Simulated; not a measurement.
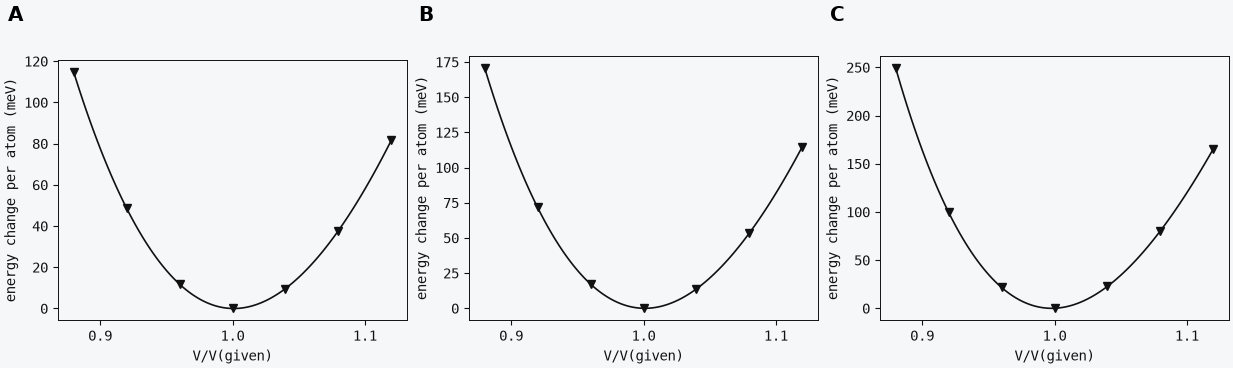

Each panel shows the energy change per atom against V/V(given) for one of these solids: Ir, Pm-3m (No. 221), 16.6 Å³/atom; Nb, P6_3/mmc (No. 194), 18.6 Å³/atom; Zr, P6_3/mmc (No. 194), 23.6 Å³/atom.

Calculation: plane-wave DFT, scalar-relativistic PAW made under PBE with cores redone for the functional, no dispersion; the given relaxed cell is scaled uniformly, energy at zero smearing counts from the unscaled cell, pressure at the given Fermi-Dirac smearing is positive in compression. Level: r2SCAN, spin-polarised. The state reached is without moments.

Match the panels to the solids.

A is Zr (energy change per atom from 0 meV to 115 meV, V0 23.6 Å³/atom, B0 90.9 GPa); B is Nb (energy change per atom from 0 meV to 171 meV, V0 18.57 Å³/atom, B0 166 GPa); C is Ir (energy change per atom from 0 meV to 249 meV, V0 16.6 Å³/atom, B0 268 GPa).

Time and hardware: 21 timed runs behind this (r2SCAN equation of state) took 13 to 61 s of wall time each (median 30 s), on 2 threads of various Arm Neoverse and Intel Xeon processors. The hosts were shared, and the program was a development build.
